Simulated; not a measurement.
## Hf₃ZrTe₈: band-structure calculation (part 1 of 2)

Hf₃ZrTe₈ (12 atoms in the cell), computed with DFT PBE, scalar-relativistic, plane waves, PAW, no spin polarisation.

The structure was made by a generator, so it may or may not be a known phase.

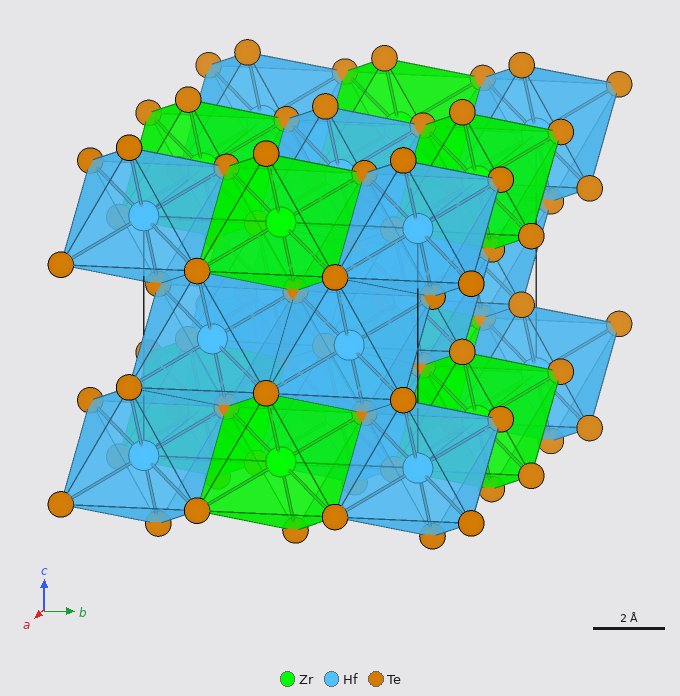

Figure 1. The structure (polyhedral view of the cell 2 times as large as that of the calculation, set on its symmetry axes, seen slightly off an axis; polyhedra are completed across the faces of the cell). An atom can appear more than once, as a periodic image.

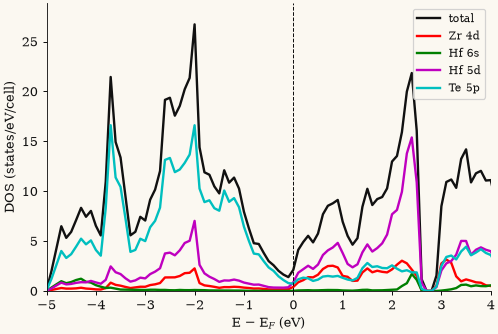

Figure 2. Density of states (projected on Löwdin-orthogonalised atomic shells), with energies from the Fermi level. There are states at the Fermi level: a metal at this level of theory.

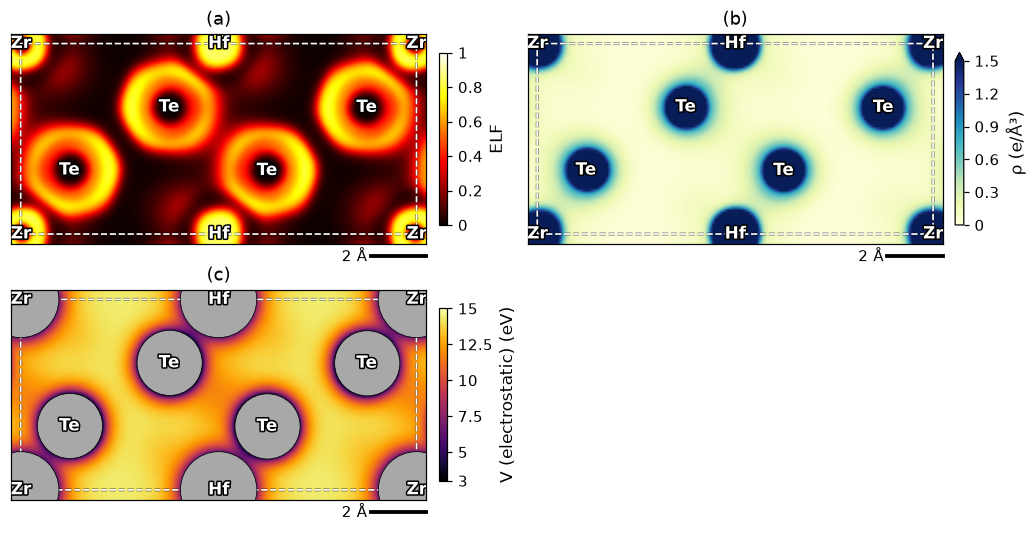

Figure 3. (a) ELF; (b) valence charge density (pseudo); (c) electrostatic potential energy of an electron on the (010) plane of the conventional cell. Grey discs, where drawn, cover atomic cores. The section cuts through Zr, Hf and Te sites. Hf–Te (2.90 Å): ρ at the midpoint is about 0.35 e/Å³; the ELF is about 0.60 at the midpoint. Zr–Te (2.92 Å): ρ at the midpoint is about 0.33 e/Å³; the ELF is about 0.55 at the midpoint; no shared pair; the contact is polar. Away from the nuclei the density in this plane falls to 0.007 e/Å³ at its lowest. The strong features right at Zr and Hf lie inside the PAW spheres (semicore, d or f shells) and say nothing about bonding. Outside the cores the potential energy rises away from the atoms and is highest about 2.9 Å from the nearest atoms; outside the discs it spans about 11 eV, and its zero is arbitrary. Core electrons are frozen (PAW), so the fields are smoothed inside the atomic spheres.

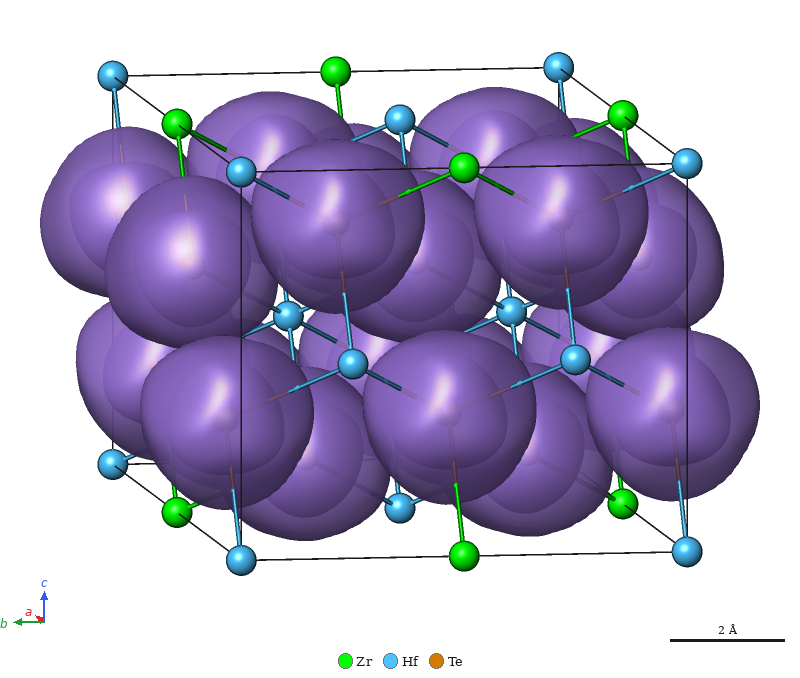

Figure 4. Isosurface of the ELF at 0.55 (purple), seen at an oblique angle. Core shells and regions of very low density are left out. Sticks mark near contacts. The outline is the cell set on symmetry axes. Values along the shortest contacts: Hf–Te (2.90 Å): the ELF is about 0.60 at the midpoint. Zr–Te (2.92 Å): the ELF is about 0.55 at the midpoint (a polar contact without a shared pair, in a metal).

These pictures come from the run below.

Input
```yaml
crystal:
  lattice:
    - [7.1590171, -3.9768899, 0.0]
    - [7.1590171, 3.9768899, 0.0]
    - [-0.0040156, 0.0, 6.8903381]
  atoms:
    - { symbol: Zr, position: [0.5, 0.5, 0.0] }
    - { symbol: Hf, position: [0.0, 0.0, 0.0] }
    - { symbol: Hf, position: [0.749527, 0.250473, 0.5] }
    - { symbol: Hf, position: [0.250473, 0.749527, 0.5] }
    - { symbol: Te, position: [0.123642, 0.123642, 0.333185] }
    - { symbol: Te, position: [0.624414, 0.624414, 0.335518] }
    - { symbol: Te, position: [0.875856, 0.372761, 0.832254] }
    - { symbol: Te, position: [0.372761, 0.875856, 0.832254] }
    - { symbol: Te, position: [0.124144, 0.627239, 0.167746] }
    - { symbol: Te, position: [0.627239, 0.124144, 0.167746] }
    - { symbol: Te, position: [0.876358, 0.876358, 0.666815] }
    - { symbol: Te, position: [0.375586, 0.375586, 0.664482] }
basis:
  ecutwfc: 420
kpoints:
  mp_grid: { grid: [6, 6, 6] }
  band_path:
    path:
      - [[0.0, 0.0, 0.0], [-0.32714726, 0.32714726, 0.0]]
      - [[-0.67285274, -0.32714726, 0.0], [-0.5, -0.5, 0.0], [0.0, 0.0, 0.0], [-0.5, -0.5, 0.5], [-0.67294617, -0.32705383, 0.5]]
      - [[-0.32705383, 0.32705383, 0.5], [0.0, 0.0, 0.5], [0.0, 0.0, 0.0]]
      - [[-0.5, 0.0, 0.5], [0.0, 0.0, 0.0], [-0.5, 0.0, 0.0]]
    npoints: 10
hamiltonian:
  xc: pbe
scf:
  occupations: { method: gaussian, width: 0.1 }
  n_extra_bands: 30
output:
  forces: true
  stress: true
  eigenvalues: true
  populations: true
  dos: { projected: true, de: 0.02, nscf_kmesh: { grid: [8, 8, 8] } }
  bader: false
  write_density: true
  write_potential: true
  elf: true
  volumetric_format: npy
```

Command:
```bash
dft run input.yaml --threads 4 --pin off --max-ram 8192MiB --backend cpu --events-out ev --progress --plain --runs-dir out
```

What the program printed
```
scf.n_extra_bands = 30 over 109 filled bands (N_el = 218.0): the run solves 139 bands
Engine: dft, x86_64-unknown-linux-gnu
Pseudopotentials: kind: paw
Pseudopotential: Zr, paw, valence charge 12, recommended cutoff 420 eV (normal), Zr.paw
Pseudopotential: Hf, paw, valence charge 26, recommended cutoff 420 eV (normal), Hf.paw
Pseudopotential: Te, paw, valence charge 16, recommended cutoff 420 eV (normal), Te.paw
Functional definition: PBE
  parameter kappa = 0.804
  parameter beta = 0.06672455060314922
  exchange = pbe_x(kappa = kappa, mu = beta*pi^2/3)
  correlation = pbe_c(beta = beta)
Crystal: 12 atoms, lattice volume = 392.344 Å³
Basis set: ecut = 420 eV, 7669 PW (Γ), exchange–correlation on 120×120×96 points (8 copies of the dense FFT grid, shifted against one another)
Bands: 139, of which v1, the nominal top of the filled ones, is band 109 counted from 1 (108 counted from 0)
Symmetry: 4 space group operations
Space group: C2/m (ITA 12), of the structure as read, at distance tolerance 7.3e-5 Å
k-points: 68 of 216
Non-local potential: Zr, projectors of the file, l = 0: 3, l = 1: 2, l = 2: 2, l = 3: 2
Non-local potential: Hf, projectors of the file, l = 0: 3, l = 1: 2, l = 2: 2, l = 3: 3
Non-local potential: Te, projectors of the file, l = 0: 2, l = 1: 2, l = 2: 2, l = 3: 2
PAW form: soft (Blöchl's): semilocal exchange-correlation on the pseudo side does not see the compensation charge
PAW one-centre angular grid: Zr, 590 points (default); XC on 64 Gauss nodes
PAW one-centre angular grid: Hf, 590 points (default); XC on 64 Gauss nodes
PAW one-centre angular grid: Te, 590 points (default); XC on 64 Gauss nodes
Initial density: superposition of atomic densities (neutral atoms: chi_scale 0, normalization atom), corrected by the library's trained network
Initial wavefunctions: pseudopotential atomic-orbital guess
Functional: x = pbe(κ = 0.804, μ = 0.2195149727645171), c = pbe(β = 0.06672455060314922)
SCF iter   1: F=—  HF=-107197.702676 eV  |F-HF|=—  |Δ(HF+E_count)|=         —  Δρ=1.34e-3  dr2=6.54e-3  ethr=1.77e-3  ⟨swp⟩=5.9  Hψ=33990  notcnv=0  defer=176
preconditioner: auto → LDOS  [metal: Δε(μ)=0.012 eV  Ē_g=11.410 eV  σ=0.100 eV  W_gap=0.07  n_scr=94 (ndim 8)  ℏωp=19.3 eV  f_vac=0.103  D(μ)=3.21/eV (n_scr^D=8)  β→1.0]
SCF iter   2: F=—  HF=-107197.706639 eV  |F-HF|=—  |Δ(HF+E_count)|=   3.96e-3  Δρ=6.06e-4  dr2=6.53e-3  ethr=3.00e-6  ⟨swp⟩=3.0  Hψ=19439  notcnv=0  defer=315
SCF iter   3: F=—  HF=-107197.705746 eV  |F-HF|=—  |Δ(HF+E_count)|=   8.94e-4  Δρ=3.13e-4  dr2=1.66e-3  ethr=3.00e-6  ⟨swp⟩=2.0  Hψ=15077  notcnv=0  defer=315
SCF iter   4: F=—  HF=-107197.705524 eV  |F-HF|=—  |Δ(HF+E_count)|=   2.22e-4  Δρ=8.83e-5  dr2=1.01e-4  ethr=7.62e-7  ⟨swp⟩=2.0  Hψ=9552  notcnv=0  defer=315
SCF iter   5: F=—  HF=-107197.705513 eV  |F-HF|=—  |Δ(HF+E_count)|=   1.08e-5  Δρ=2.38e-5  dr2=9.33e-6  ethr=4.65e-8  ⟨swp⟩=2.5  Hψ=13950  notcnv=0  defer=315
SCF iter   6: F=—  HF=-107197.705762 eV  |F-HF|=—  |Δ(HF+E_count)|=   2.49e-4  Δρ=6.23e-6  dr2=3.41e-7  ethr=4.28e-9  ⟨swp⟩=2.0  Hψ=11303  notcnv=0  defer=315
SCF iter   7: F=-107197.705762 eV  HF=-107197.705762 eV  |F-HF|=2.69e-9  |Δ(HF+E_count)|=   5.39e-8  Δρ=2.05e-6  dr2=1.24e-8  ethr=4.59e-11  ⟨swp⟩=16.0  Hψ=69511  notcnv=0
SCF 1 converged in 7 iterations: F = -107197.705762 eV  dr2 = 1.24e-8
  greatest PAW one-centre occupation: 0.998 electrons in one spin orbital (limit 2), on the Hf atom at site 3 (counted from 0), in its partial waves of l = 0
NSCF: frozen V_eff on 94 k-points
NSCF: frozen V_eff on 150 k-points
SCF converged after 7 iterations
Free energy (F): -107197.705762 eV
Harris-Foulkes:  -107197.705762 eV  (|F-HF|=2.69e-9)
Internal energy: -107197.689842 eV  (E = F + TS)
E sigma→0 (E₀):  -107197.697802 eV
Entropy (-TS):   -0.015919 eV (-1.327 meV/atom)
Fermi energy:    9.710709 eV
--- Per-component energies (eV) ---
  E_band       = -2837.572867
  E_kinetic    = 3034.127305
  E_local      = -36401.022297  (includes V_loc(G=0)·N_el)
  E_nonlocal   = -6134.577569
  E_hartree    = 18663.063313
  E_xc         = -2051.972032
  E_vxc        = -1817.238333  (∫ρ·V_xc dr)
  E_paw        = -61033.429336  (= ΣΔE_a)
  E_vpaw       = 1154.999938  (= ΣTr[D̂ρ^β])
  E_aug_tail   = -0.001527  (compensation charges beyond the density's cutoff)
  E_ewald      = -23273.877701
  E_smearing   = -0.015919  (= −TS)
  E_closure    = -0.000000  (closes the sum)
  Σ components = -107197.705762   (vs F -107197.705762, Δ=0.00e0)
--- Forces (eV/Å), atoms counted from 1 ---
  atom   1  Zr     0.00000000     0.00000000     0.00000000
  atom   2  Hf     0.00000000     0.00000000    -0.00000000
  atom   3  Hf     0.00000000     0.00059984    -0.00000000
  atom   4  Hf    -0.00000000    -0.00059984     0.00000000
  atom   5  Te     0.00146460    -0.00000000     0.00193521
  atom   6  Te     0.00073525    -0.00000000     0.00050455
  atom   7  Te     0.00098313     0.00007480     0.00252270
  atom   8  Te     0.00098313    -0.00007480     0.00252270
  atom   9  Te    -0.00098313    -0.00007480    -0.00252270
  atom  10  Te    -0.00098313     0.00007480    -0.00252270
  atom  11  Te    -0.00146460     0.00000000    -0.00193521
  atom  12  Te    -0.00073525     0.00000000    -0.00050455
  max |Σ_I F_I| component: 5.42e-19 eV/Å
--- Stress (GPa, compression-positive) ---
        0.018073       0.000000       0.010019
        0.000000      -0.009038      -0.000000
        0.010019      -0.000000       0.009877
  P = ⅓ Tr σ = 0.0063 GPa (0.063 kbar)
--- Band table (eV; the first three rows and the last of 68) ---
```

Cost: the PBE single point behind this (12 atoms in its input) took 3.5 min (wall time) on 4 threads of Intel Xeon Platinum 8375C (Ice Lake), with a peak memory of 5 GiB. The host was shared with other jobs. The program was a development build.
